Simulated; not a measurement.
Phonon calculation, with input and output: Al2GaN3 (part 2 of 2)

Continued. System: Al2GaN3 (12 atoms in the cell). Method: DFT PBE, scalar-relativistic, plane waves, PAW, no spin polarisation; cutoff 420 eV, 6×6×6 k-mesh, fixed occupations. The structure was made by a generator, so it may or may not be a known phase.

Geometry of the input (Å; fractional positions):
```
5.4685  0.0000  0.0000
-2.7342  4.7359  0.0000
0.0000  0.0000  5.1037
Al 0.6688  0.0000  0.9973
Al 0.3312  0.3312  0.9973
Al -0.0000  0.6688  0.9973
Al 0.0000  0.0000  0.4986
Ga 0.6667  0.3333  0.4986
Ga 0.3333  0.6667  0.4986
N  0.6755  0.0000  0.3715
N  0.3245  0.3245  0.3715
N  -0.0000  0.6755  0.3715
N  0.0000  0.0000  0.8738
N  0.6667  0.3333  0.8870
N  0.3333  0.6667  0.8870
```

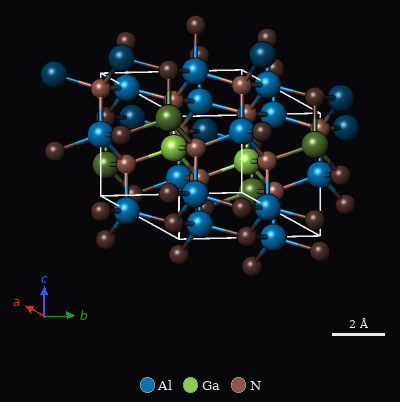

Figure 1. The input geometry (ball-and-stick view of the cell of the calculation, seen at an oblique angle; neighbours outside the cell are drawn fainter). An atom can appear more than once, as a periodic image.

The program's output, continued
```
--- Phonons (Γ-DFPT): 14 representative perturbations + reference, on 112 of 216 k-points (Σ response iterations 56) ---
  k mesh reduced under 1 symmetry operation, with k and −k counted as one. Each operation leaves every solved perturbation unchanged. A smaller set is not considered because the run solves the response to a homogeneous field
  ASR residual: 1.076e-3 → 0.000e0 eV/Å²; symmetrization residual: 3.908e-4 eV/Å²
  ASR residual per site (eV/Å²): 1.98e-4 1.98e-4 1.98e-4 1.08e-3 2.24e-5 2.24e-5 2.56e-4 2.56e-4 2.56e-4 4.00e-4 2.06e-4 2.06e-4
  Γ frequencies (cm⁻¹): 0.00 0.00 0.00 189.95 189.95 204.84 243.61 243.61 277.05 336.60 336.60 372.49 372.49 406.75 406.75 441.41 445.76 476.04 570.62 570.62 573.92 581.69 617.83 619.65 619.65 624.36 624.36 628.40 656.29 656.29 670.66 670.66 681.35 695.78 696.33 696.33
  ε∞ (high-frequency dielectric tensor):
        4.904138    -0.000000    -0.000000
        0.000000     4.904138    -0.000000
       -0.000000    -0.000000     5.088589
  ε⁰ (static dielectric tensor: ions relaxed, cell fixed):
        8.972912    -0.000000    -0.000000
       -0.000000     8.972912    -0.000000
       -0.000000    -0.000000    10.260358
  ε⁰ − ε∞ (ionic part):
        4.068774    -0.000000    -0.000000
       -0.000000     4.068774     0.000000
       -0.000000     0.000000     5.171769
  softest optical mode at Γ: 189.95 cm⁻¹; the repairs (sum rule, projections) moved no ω² at Γ by more than (16.87 cm⁻¹)²
  Born effective charges Z* (e; rows j = field, columns β = displacement):
    site 0:
         2.53937   -0.00000   -0.11365
        -0.00000    2.50104    0.00000
         0.15109   -0.00000    2.78539
    site 1:
         2.51062    0.01660    0.05683
         0.01660    2.52979    0.09842
        -0.07554   -0.13084    2.78539
    site 2:
         2.51062   -0.01660    0.05683
        -0.01660    2.52979   -0.09842
        -0.07554    0.13084    2.78539
    site 3:
         2.57906   -0.00000   -0.00000
         0.00000    2.57906   -0.00000
        -0.00000   -0.00000    2.52275
    site 4:
         2.60223    0.14783   -0.00000
        -0.14783    2.60223   -0.00000
        -0.00000   -0.00000    2.66346
    site 5:
         2.60223   -0.14783   -0.00000
         0.14783    2.60223   -0.00000
        -0.00000   -0.00000    2.66346
    site 6:
        -2.60916   -0.00000    0.05294
        -0.00000   -2.62822   -0.00000
        -0.00025    0.00000   -2.69019
    site 7:
        -2.62345    0.00825   -0.02647
         0.00825   -2.61393   -0.04585
         0.00012    0.00021   -2.69019
    site 8:
        -2.62345   -0.00825   -0.02647
        -0.00825   -2.61393    0.04585
         0.00012   -0.00021   -2.69019
    site 9:
        -2.52744    0.00000    0.00000
         0.00000   -2.52744    0.00000
         0.00000    0.00000   -2.68794
    site 10:
        -2.48031   -0.04064    0.00000
         0.04064   -2.48031    0.00000
         0.00000    0.00000   -2.72367
    site 11:
        -2.48031    0.04064    0.00000
        -0.04064   -2.48031    0.00000
         0.00000    0.00000   -2.72367
  Z* charge neutrality: 8.523e-3 e pre-enforcement
  solved inside a basis spanned on kpoints, on 6×6×6 k-points, its susceptibility summed on 10×10×10: ε∞ is read to err by 2.5e-2, Z* by 1.7e-2 e (field_mesh: kpoints solves on kpoints); Z* is corrected for what the basis lacks
  optical modes at Γ without the LO–TO term, one row a degenerate level:
      ω (cm⁻¹)  modes    IR ((D/Å)²/amu)
        189.95      2             0.1503
        204.84      1             0.0000
        243.61      2             0.0351
        277.05      1             1.1901
        336.60      2             0.3709
        372.49      2             0.8493
        406.75      2             2.1873
        441.41      1             0.0000
        445.76      1             0.6257
        476.04      1             5.5528
        570.62      2            50.3517
        573.92      1            75.4890
        581.69      1             0.0000
        617.83      1            14.6009
        619.65      2             0.0199
        624.36      2           112.3580
        628.40      1             0.0000
        656.29      2             0.0833
        670.66      2             5.7030
        681.35      1             1.4428
        695.78      1             3.2938
        696.33      2            10.2476
  optical modes at Γ + LO–TO along q̂ = [1.0000, 0.0000, 0.0000]:
      ω (cm⁻¹)  modes    IR ((D/Å)²/amu)
        189.95      1             0.0751
        190.29      1             0.0203
        204.84      1             0.0000
        243.61      1             0.0175
        243.67      1             0.0044
        277.05      1             1.1901
        336.60      1             0.1854
        337.00      1             0.0365
        372.49      1             0.4247
        373.28      1             0.0752
        406.75      1             1.0936
        408.60      1             0.1927
        441.41      1             0.0000
        445.76      1             0.6257
        476.04      1             5.5528
        570.62      1            25.1758
        573.92      1            75.4890
        581.69      1             0.0000
        584.83      1             0.7797
        617.83      1            14.6009
        619.65      1             0.0100
        619.65      1             0.0000
        624.36      1            56.1790
        628.40      1             0.0000
        656.26      1             0.0033
        656.29      1             0.0417
        667.93      1             0.3912
        670.66      1             2.8515
        681.35      1             1.4428
        690.40      1             1.0474
        695.78      1             3.2938
        696.33      1             5.1238
        826.32      1            88.6275
  optical modes at Γ + LO–TO along q̂ = [0.0000, 1.0000, 0.0000]:
      ω (cm⁻¹)  modes    IR ((D/Å)²/amu)
        189.95      1             0.0751
        190.29      1             0.0203
        204.84      1             0.0000
        243.61      1             0.0175
        243.67      1             0.0044
        277.05      1             1.1901
        336.60      1             0.1854
        337.00      1             0.0365
        372.49      1             0.4247
        373.28      1             0.0752
        406.75      1             1.0936
        408.60      1             0.1927
        441.41      1             0.0000
        445.76      1             0.6257
        476.04      1             5.5528
        570.62      1            25.1758
        573.92      1            75.4890
        581.69      1             0.0000
        584.83      1             0.7797
        617.83      1            14.6009
        619.65      1             0.0100
        619.65      1             0.0000
        624.36      1            56.1790
        628.40      1             0.0000
        656.26      1             0.0033
        656.29      1             0.0417
        667.93      1             0.3912
        670.66      1             2.8515
        681.35      1             1.4428
        690.40      1             1.0474
        695.78      1             3.2938
        696.33      1             5.1238
        826.32      1            88.6275
  optical modes at Γ + LO–TO along q̂ = [0.0000, 0.0000, 1.0000]:
      ω (cm⁻¹)  modes    IR ((D/Å)²/amu)
        189.95      2             0.1503
        204.84      1             0.0000
        243.61      2             0.0351
        280.02      1             0.2282
        336.60      2             0.3709
        372.49      2             0.8493
        406.75      2             2.1873
        441.41      1             0.0000
        446.36      1             0.0440
        480.98      1             0.3858
        570.62      2            50.3517
        581.69      1             0.0000
        609.72      1             0.5230
        619.65      2             0.0199
        624.36      2           112.3580
        628.40      1             0.0000
        656.29      2             0.0833
        670.66      2             5.7030
        678.25      1             1.0642
        690.88      1             1.1684
        696.33      2            10.2476
        817.01      1            98.7815
--- Phonons (arbitrary-q DFPT): 2 irreducible q on the 2×2×1 mesh ---
  q = [0.0000, 0.0000, 0.0000] (star 1, of the zone-centre solve; hermiticity 1.91e-5, symmetrization 1.10e-5): -0.00 -0.00 -0.00 189.95 189.95 204.84 243.61 243.61 277.05 336.60 336.60 372.49 372.49 406.75 406.75 441.41 445.76 476.04 570.62 570.62 573.92 581.69 617.83 619.65 619.65 624.36 624.36 628.40 656.29 656.29 670.66 670.66 681.35 695.78 696.33 696.33
  q = [0.0000, -0.5000, 0.0000] (star 3, 24 solved perturbations in 2160 linear systems a pass and spin channel, the states on 112 of 216 k-point pairs; hermiticity 3.59e-7, symmetrization 1.35e-11): 150.48 152.36 165.87 167.15 181.93 227.09 245.07 274.23 279.24 280.39 324.62 345.45 353.21 358.18 405.57 411.00 454.31 489.72 562.14 566.49 574.60 601.75 609.57 612.84 626.44 627.14 631.06 636.58 637.42 663.48 685.57 689.55 691.11 706.59 771.09 778.39
  sum rule: each row above includes the acoustic sum rule's correction from the zone centre's row sums; it moved no ω² by more than (3.29 cm⁻¹)²
  mesh force constants: q→R imaginary residual 2.56e-17; ASR residual 1.076e-3 → 0.000e0 eV/Å²; symmetrization residual 1.776e-14 eV/Å²
  interpolated dispersion: 84 rows × 36 modes
  density of states and harmonic sums: on the 14×14×12 q-mesh, interpolated from the force constants of a 2×2×1 supercell (with the dipole–dipole term)
  largest difference from the sums on the solved wave vectors: F 1.35e-1 eV, S 2.01e-4 and C_V 6.67e-5 eV/K
  zero-point energy: 1.047225 eV/cell   skipped modes (ω ≤ 0): 3   left out of the sums: 3.54e-5 of the cell's modes: C_V's classical limit lies that fraction below 3 k_B per atom; for a crystal, a wire or a layer, F and S can be off by more, and a phonons.interpolated_qmesh denser along its periods is the remedy for the sampling
```

File phthermo.tsv
```
# format = dft-phthermo/1
# interpolated_qmesh = 14 14 12
# force_constants_supercell = 2 2 1
# non_analytic_term = included (the dipole-dipole term of the run's Born effective charges and high-frequency dielectric tensor (where they are solved with the displacements' responses and are means over more operations than the force constants, of those that the k mesh gives, averaged as the force constants are; where they are of points inside a basis, what they differ from the k mesh's own by stays in what lies between the sampled wave vectors) is in the interpolated dynamical matrix, and no dipole-quadrupole or higher term is, so what lies between sampled wave vectors stays as converged as the mesh, the term itself as its tensors are in theirs, and near GAMMA the transverse optical and acoustic branches of a crystal with a site that is no centre of inversion can stay off; a row of a path at GAMMA holds the limit along its piece of the path (the whole path, where it does not jump; a piece that never leaves GAMMA stands at zero macroscopic field), a row of a mesh at GAMMA stands at zero macroscopic field with that point's weight, and on a cell with vacuum the term is the periodic stack's, or with phonons.isolated the sheet's or wire's own, and can move a branch further from a solve)
# zero_point_energy_ev = 1.0472253754e0
# n_skipped_modes = 3
# share_of_modes_left_out = 3.5430839002e-5
# rigid_motions_known_by = declared
# t_k	f_vib_ev	s_ev_per_k	c_v_ev_per_k
0.0000	1.0472253754e0	0.0000000000e0	0.0000000000e0
100.0000	1.0402329139e0	2.4840050826e-4	5.4616510164e-4
200.0000	9.8407239968e-1	9.0088269615e-4	1.4170721171e-3
300.0000	8.5858158789e-1	1.6038838386e-3	2.0417270468e-3
400.0000	6.6541436184e-1	2.2462399892e-3	2.4079818457e-3
500.0000	4.1202423433e-1	2.8086133864e-3	2.6221910273e-3
600.0000	1.0608592724e-1	3.2992430676e-3	2.7538068228e-3
700.0000	-2.4585054865e-1	3.7305962618e-3	2.8391141710e-3
800.0000	-6.3842845585e-1	4.1137258276e-3	2.8970797094e-3
900.0000	-1.0672844143e0	4.4574509558e-3	2.9380661832e-3
1000.0000	-1.5288356614e0	4.7686361216e-3	2.9680278887e-3
```

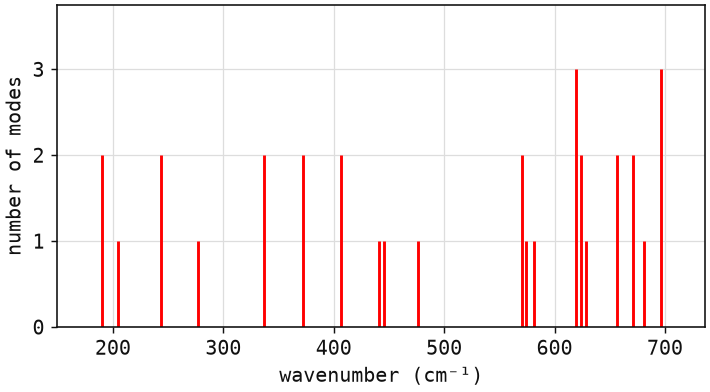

Figure 2. Optical phonons at the zone centre (no LO–TO term); neighbouring modes closer than 3 cm⁻¹ are counted in one stick. 33 modes from 190 to 696 cm⁻¹, none imaginary.

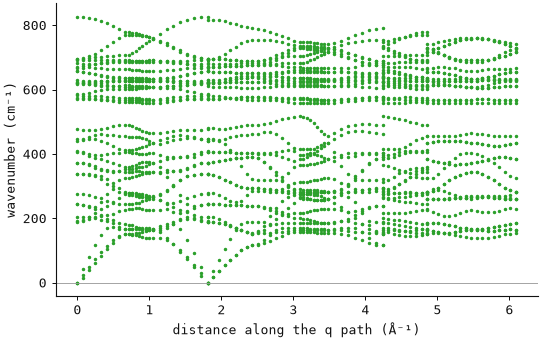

Figure 3. Phonon frequencies along the path of the input (imaginary ones negative). The highest is 826 cm⁻¹; no branch is clearly imaginary on this path.

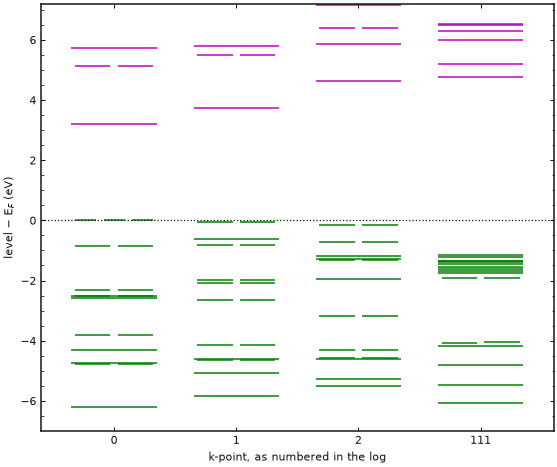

Figure 4. Kohn–Sham levels near the Fermi level (dotted) at the few k-points that the log prints; levels within 0.02 eV of each other stand side by side. Among these points the highest filled and lowest empty levels are 3.20 eV apart, which is the gap on the mesh.

A run of the PBE phonon calculation behind this took 8.4 min of wall time on 4 threads of Intel Xeon 6975P-C (Granite Rapids), with a peak memory of 3 GiB. The command was `dft run input.yaml --threads 4 --pin off --max-ram 8192MiB --backend cpu --events-out ev --progress --plain --runs-dir out`. The host was shared, so the time is rough. The program was a development build.
